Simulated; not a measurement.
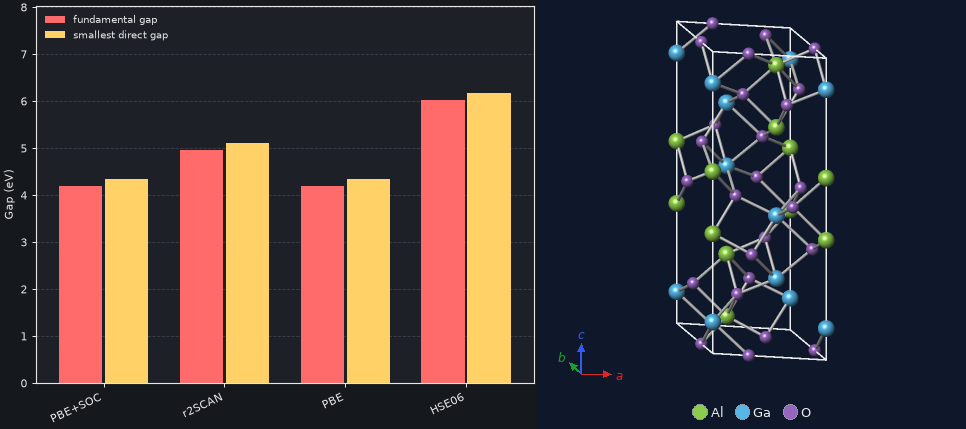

Gaps of AlGaO$_{3}$, space group R32 (No. 155), 10 atoms in the cell, corundum host type, at several levels of theory on one cell (plane waves and PAW; edges over the mesh and the special points).

How does the gap depend on the level, and does its kind change?

Answer. In rising order: PBE+SOC 4.20 eV, PBE 4.20 eV, r2SCAN 4.96 eV and HSE06 6.03 eV. It is indirect at every level.

Timing: 4 timed runs behind this needed 11 to 56 s of wall time each, on 2 threads of AMD EPYC 7R13 (Zen 3), plus one NVIDIA H100 GPU for 2 of the runs. Shared machines; development build.
